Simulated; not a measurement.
**Single-point calculation, with input and output: Ga₄₈N₄₈ (part 2 of 2)**

Ga₄₈N₄₈ (96 atoms in the cell); DFT, PBEsol, PAW, plane waves; cutoff 420 eV, 1×1×1 k-mesh, Fermi–Dirac smearing of 0.01 eV. The structure was built on a prototype by a generator.

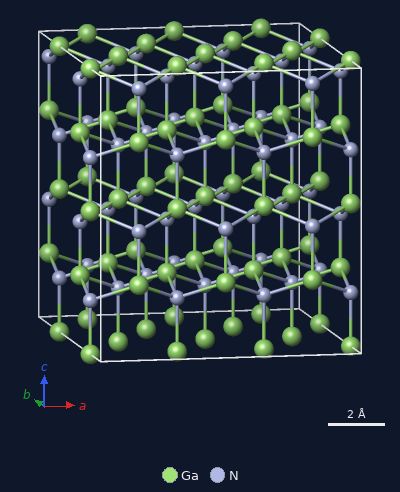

Figure 1. The structure as given in the input (ball-and-stick view of the cell of the calculation, seen slightly off an axis).

## Output, continued
```
--- Forces (eV/Å), atoms counted from 1 ---
  atom   1  Ga    -0.00000000    -0.01734105     0.00284854
  atom   2  Ga    -0.00000000    -0.01734105     0.00284854
  atom   3  Ga     0.00000000    -0.01734105     0.00284854
  atom   4  Ga    -0.00000000    -0.01734105     0.00284854
  atom   5  Ga    -0.00000000    -0.01734105     0.00284854
  atom   6  Ga     0.00000000    -0.01734105     0.00284854
  atom   7  Ga    -0.00000000    -0.01734105     0.00284854
  atom   8  Ga    -0.00000000    -0.01734105     0.00284854
  atom   9  Ga     0.00000000    -0.01734105     0.00284854
  atom  10  Ga     0.00000000    -0.01734105     0.00284854
  atom  11  Ga    -0.00000000    -0.01734105     0.00284854
  atom  12  Ga     0.00000000    -0.01734105     0.00284854
  atom  13  Ga    -0.00000000    -0.01734105     0.00284854
  atom  14  Ga    -0.00000000    -0.01734105     0.00284854
  atom  15  Ga    -0.00000000    -0.01734105     0.00284854
  atom  16  Ga     0.00000000    -0.01734105     0.00284854
  atom  17  Ga    -0.00000000    -0.01734105     0.00284854
  atom  18  Ga    -0.00000000    -0.01734105     0.00284854
  atom  19  Ga    -0.00000000    -0.01734105     0.00284854
  atom  20  Ga    -0.00000000    -0.01734105     0.00284854
  atom  21  Ga     0.00000000    -0.01734105     0.00284854
  atom  22  Ga     0.00000000    -0.01734105     0.00284854
  atom  23  Ga     0.00000000    -0.01734105     0.00284854
  atom  24  Ga     0.00000000    -0.01734105     0.00284854
  atom  25  Ga    -0.00000000     0.01734105     0.00284854
  atom  26  Ga     0.00000000     0.01734105     0.00284854
  atom  27  Ga     0.00000000     0.01734105     0.00284854
  atom  28  Ga     0.00000000     0.01734105     0.00284854
  atom  29  Ga    -0.00000000     0.01734105     0.00284854
  atom  30  Ga    -0.00000000     0.01734105     0.00284854
  atom  31  Ga    -0.00000000     0.01734105     0.00284854
  atom  32  Ga     0.00000000     0.01734105     0.00284854
  atom  33  Ga     0.00000000     0.01734105     0.00284854
  atom  34  Ga    -0.00000000     0.01734105     0.00284854
  atom  35  Ga     0.00000000     0.01734105     0.00284854
  atom  36  Ga     0.00000000     0.01734105     0.00284854
  atom  37  Ga    -0.00000000     0.01734105     0.00284854
  atom  38  Ga     0.00000000     0.01734105     0.00284854
  atom  39  Ga    -0.00000000     0.01734105     0.00284854
  atom  40  Ga    -0.00000000     0.01734105     0.00284854
  atom  41  Ga     0.00000000     0.01734105     0.00284854
  atom  42  Ga     0.00000000     0.01734105     0.00284854
  atom  43  Ga    -0.00000000     0.01734105     0.00284854
  atom  44  Ga    -0.00000000     0.01734105     0.00284854
  atom  45  Ga    -0.00000000     0.01734105     0.00284854
  atom  46  Ga     0.00000000     0.01734105     0.00284854
  atom  47  Ga     0.00000000     0.01734105     0.00284854
  atom  48  Ga     0.00000000     0.01734105     0.00284854
  atom  49  N      0.00000000    -0.00806281    -0.00285033
  atom  50  N      0.00000000    -0.00806281    -0.00285033
  atom  51  N      0.00000000    -0.00806281    -0.00285033
  atom  52  N     -0.00000000    -0.00806281    -0.00285033
  atom  53  N      0.00000000    -0.00806281    -0.00285033
  atom  54  N      0.00000000    -0.00806281    -0.00285033
  atom  55  N     -0.00000000    -0.00806281    -0.00285033
  atom  56  N     -0.00000000    -0.00806281    -0.00285033
  atom  57  N     -0.00000000    -0.00806281    -0.00285033
  atom  58  N     -0.00000000    -0.00806281    -0.00285033
  atom  59  N     -0.00000000    -0.00806281    -0.00285033
  atom  60  N      0.00000000    -0.00806281    -0.00285033
  atom  61  N     -0.00000000    -0.00806281    -0.00285033
  atom  62  N      0.00000000    -0.00806281    -0.00285033
  atom  63  N     -0.00000000    -0.00806281    -0.00285033
  atom  64  N      0.00000000    -0.00806281    -0.00285033
  atom  65  N     -0.00000000    -0.00806281    -0.00285033
  atom  66  N      0.00000000    -0.00806281    -0.00285033
  atom  67  N     -0.00000000    -0.00806281    -0.00285033
  atom  68  N      0.00000000    -0.00806281    -0.00285033
  atom  69  N     -0.00000000    -0.00806281    -0.00285033
  atom  70  N     -0.00000000    -0.00806281    -0.00285033
  atom  71  N      0.00000000    -0.00806281    -0.00285033
  atom  72  N      0.00000000    -0.00806281    -0.00285033
  atom  73  N      0.00000000     0.00806281    -0.00285033
  atom  74  N     -0.00000000     0.00806281    -0.00285033
  atom  75  N     -0.00000000     0.00806281    -0.00285033
  atom  76  N     -0.00000000     0.00806281    -0.00285033
  atom  77  N      0.00000000     0.00806281    -0.00285033
  atom  78  N      0.00000000     0.00806281    -0.00285033
  atom  79  N      0.00000000     0.00806281    -0.00285033
  atom  80  N      0.00000000     0.00806281    -0.00285033
  atom  81  N     -0.00000000     0.00806281    -0.00285033
  atom  82  N      0.00000000     0.00806281    -0.00285033
  atom  83  N     -0.00000000     0.00806281    -0.00285033
  atom  84  N     -0.00000000     0.00806281    -0.00285033
  atom  85  N     -0.00000000     0.00806281    -0.00285033
  atom  86  N     -0.00000000     0.00806281    -0.00285033
  atom  87  N     -0.00000000     0.00806281    -0.00285033
  atom  88  N     -0.00000000     0.00806281    -0.00285033
  atom  89  N     -0.00000000     0.00806281    -0.00285033
  atom  90  N      0.00000000     0.00806281    -0.00285033
  atom  91  N     -0.00000000     0.00806281    -0.00285033
  atom  92  N      0.00000000     0.00806281    -0.00285033
  atom  93  N      0.00000000     0.00806281    -0.00285033
  atom  94  N     -0.00000000     0.00806281    -0.00285033
  atom  95  N     -0.00000000     0.00806281    -0.00285033
  atom  96  N      0.00000000     0.00806281    -0.00285033
  max |Σ_I F_I| component: 8.60e-5 eV/Å
--- Stress (GPa, compression-positive) ---
        0.872550       0.000000      -0.000000
        0.000000      -0.756198      -0.000000
       -0.000000       0.000000      -0.618677
  P = ⅓ Tr σ = -0.1674 GPa (-1.674 kbar)
--- Band table (eV) ---
  k-point 0: bands = ["-6.3654", "-5.8547", "-5.8547", "-5.7931", "-5.7931", "-5.7368", "-5.7368", "-5.5310", "-5.5310", "-5.5310", ... 318 levels left out ..., "5.0367", "5.0367", "5.0367", "5.3146", "5.3146", "5.3146", "5.3146", "5.3676", "5.3676", "5.3676", "5.3676", "5.3703", "5.5275", "5.5275", "5.5828", "5.5828", "5.7551", "5.7551", "5.9341", "5.9341", "6.6103", "6.6103", "6.6113", "6.6113", "6.7468", "6.7468", "6.7570", "6.7570", "6.7570",
      "6.7570", "6.8648", "6.8721", "6.8721", "7.2060", "7.2060", "7.3374", "7.3374", "7.3374", "7.3374", "7.3374", "7.3374", "7.3374", "7.3374", "7.3883", "7.4904", "7.4904", "7.4904", "7.4904", "7.5255", "7.5255", "7.5255", "7.5255", "7.6373", "7.6373", "7.6784", "7.6784", "7.7209", "7.7209", "7.7996", "7.7996", "7.7996", "7.7996", "7.8412", "7.8412", "7.8412", "7.8412", "7.8412", "7.8412", "7.8412",
      "7.8412", "8.0201", "8.0201", "8.0201", "8.0201", "8.1472", "8.1472", "8.1472", "8.1472", "8.3425", "8.3425", "8.3425", "8.3425", "8.5218", "8.5218", "8.5218", "8.5218", "8.6004", "8.6040", "8.6040", "8.6064", "8.6412", "8.7336", "8.7336", "8.9218", "8.9218", "9.1118", "9.1118", "9.1183", "9.1183", "9.1511", "9.1511", "9.6055", "9.6503", "9.6575", "11.5138", "13.8300", "13.8421", "13.8421", "13.8771",
      "13.8771", "13.9278", "13.9278", "14.4951", "14.4951", "14.4951", "14.4951", "14.4951", "14.4951", "14.4951", "14.4951", "14.5322", "14.5322", "14.5696", "14.6314", "14.6314", "14.7970", "14.7970", "14.7970", "14.7970", "14.9175", "14.9175", "14.9175", "14.9175", "15.1347", "15.2276", "15.2276", "15.2276", "15.2276", "15.4980", "15.4980", "15.5592", "15.5592", "15.5592", "15.5592", "15.5783", "15.8629", "15.8629", "15.8629", "15.8629",
      "15.9698", "15.9698", "15.9698", "15.9698", "16.4701", "16.4701", "16.8131", "16.8131", "16.8388", "16.8388", "16.8388", "16.8388", "16.9168", "16.9168", "17.1941", "17.1941", "17.2155", "17.2155", "17.2155", "17.2155", "17.2422", "17.2422", "17.2422", "17.2422", "17.3276", "17.3276", "17.4305", "17.4305", "17.4326", "17.4326", "17.4744", "17.4744", "17.4744", "17.4744", "17.4744", "17.4744", "17.4744", "17.4744", "17.9523", "17.9523",
      "18.0113", "18.0113", "18.0135", "18.0135", "18.0135", "18.0135", "18.0766", "18.0766", "18.2091", "18.6522", "18.6522"]
--- Löwdin populations: 96 sites ---
  site symbol       q [e]
     0     Ga     12.2471
     1     Ga     12.2471
     2     Ga     12.2471
     3     Ga     12.2471
     4     Ga     12.2471
     5     Ga     12.2471
     6     Ga     12.2471
     7     Ga     12.2471
     8     Ga     12.2471
     9     Ga     12.2471
    10     Ga     12.2471
    11     Ga     12.2471
    12     Ga     12.2471
    13     Ga     12.2471
    14     Ga     12.2471
    15     Ga     12.2471
    16     Ga     12.2471
    17     Ga     12.2471
    18     Ga     12.2471
    19     Ga     12.2471
    20     Ga     12.2471
    21     Ga     12.2471
    22     Ga     12.2471
    23     Ga     12.2471
    24     Ga     12.2471
    25     Ga     12.2471
    26     Ga     12.2471
    27     Ga     12.2471
    28     Ga     12.2471
    29     Ga     12.2471
    30     Ga     12.2471
    31     Ga     12.2471
    32     Ga     12.2471
    33     Ga     12.2471
    34     Ga     12.2471
    35     Ga     12.2471
    36     Ga     12.2471
    37     Ga     12.2471
    38     Ga     12.2471
    39     Ga     12.2471
    40     Ga     12.2471
    41     Ga     12.2471
    42     Ga     12.2471
    43     Ga     12.2471
    44     Ga     12.2471
    45     Ga     12.2471
    46     Ga     12.2471
    47     Ga     12.2471
    48      N      5.7154
    49      N      5.7154
    50      N      5.7154
    51      N      5.7154
    52      N      5.7154
    53      N      5.7154
    54      N      5.7154
    55      N      5.7154
    56      N      5.7154
    57      N      5.7154
    58      N      5.7154
    59      N      5.7154
    60      N      5.7154
    61      N      5.7154
    62      N      5.7154
    63      N      5.7154
    64      N      5.7154
    65      N      5.7154
    66      N      5.7154
    67      N      5.7154
    68      N      5.7154
    69      N      5.7154
    70      N      5.7154
    71      N      5.7154
    72      N      5.7154
    73      N      5.7154
    74      N      5.7154
    75      N      5.7154
    76      N      5.7154
    77      N      5.7154
    78      N      5.7154
    79      N      5.7154
    80      N      5.7154
    81      N      5.7154
    82      N      5.7154
    83      N      5.7154
    84      N      5.7154
    85      N      5.7154
    86      N      5.7154
    87      N      5.7154
    88      N      5.7154
    89      N      5.7154
    90      N      5.7154
    91      N      5.7154
    92      N      5.7154
    93      N      5.7154
    94      N      5.7154
    95      N      5.7154
  spilling = 0.002084 (of n_electrons = 864.000000)
```

## Summary

```tsv
quantity	value
outcome	converged
space group (tolerance 0.01 Å)	P6₃mc (186)
electrons treated	864
free energy	−197893.8548 eV
Fermi energy	10.588 eV
pressure	−0.17 GPa
largest force (length of the vector)	0.018 eV/Å
hardware	7 CPU threads, shared host
wall time	21 s (CPU time 2.2 min)
peak memory	3.5 GiB
```

Warnings of the run: the structure was made exactly symmetric. The k-point mesh may be coarse for a cell of this size, so the results may not be converged.
